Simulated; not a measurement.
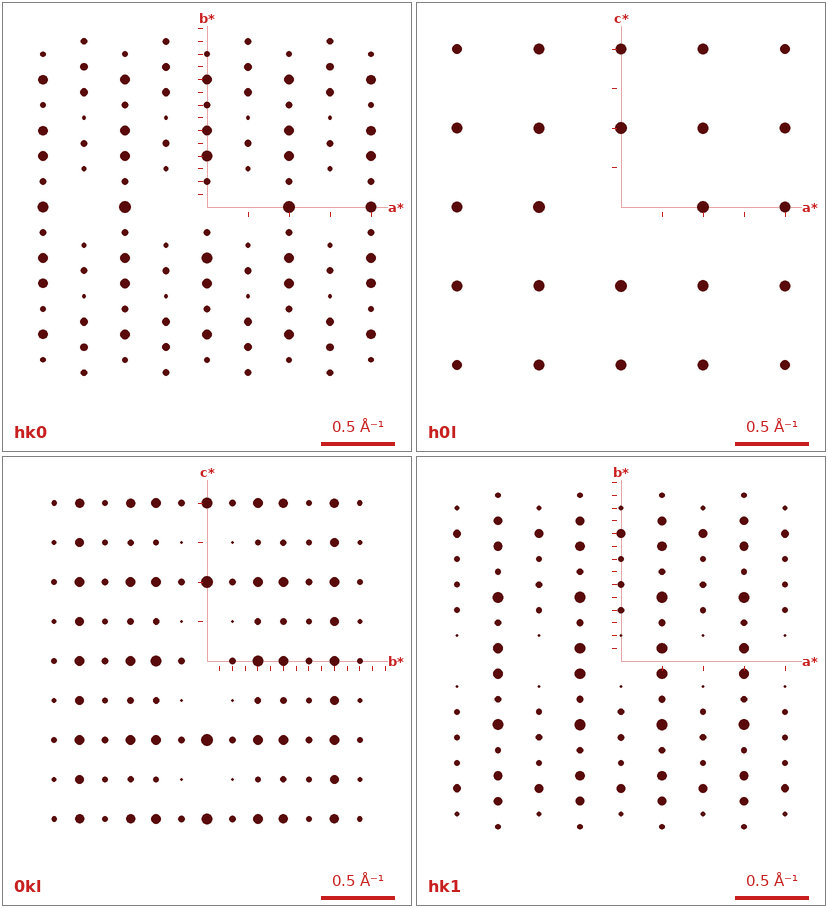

Simulated precession-type sections (neutrons; kinematic intensities, B = 0.5 Å²). The ticks mark integer indices of the conventional cell.

What cell do the layers give?

a* = 0.281, b* = 0.087, c* = 0.271 Å⁻¹; the cell is orthorhombic with a = 3.55 Å, b = 11.44 Å, c = 3.69 Å.

List the systematic absences.

Reflections are present only under these conditions. hkl: h + k = 2n; hk0: h + k = 2n; h0l: h = 2n, l = 2n; 0kl: k = 2n; h00: h = 2n; 0k0: k = 2n; 00l: l = 2n. The lattice is C-centred (C). A few very weak reflections are below the display threshold.

Which space groups fit?

The intensities have Laue symmetry mmm (the hk0 layer shows 2mm, hk1 shows 2mm). With these conditions the candidates are Cmc2_1 (No. 36), C2cm (No. 40), Cmcm (No. 63) (symbols for these axes; some are non-standard settings). Diffraction geometry alone does not choose among them; the structure has Cmcm. The compound is LaN. Structure: the end point of a relaxation with DFT PBEsol, scalar-relativistic, plane waves, PAW; the starting structure was generated, so it need not be a known form of this composition.

Cost: the PBEsol cell relaxation behind this (4 atoms in its input) took 2.4 min (wall time) on 4 threads (processor not recorded). The command was `dft run input.yaml --threads 4 --pin off --max-ram 4096MiB --backend cpu --events-out ev --progress --plain --runs-dir out`. The program was a development build.
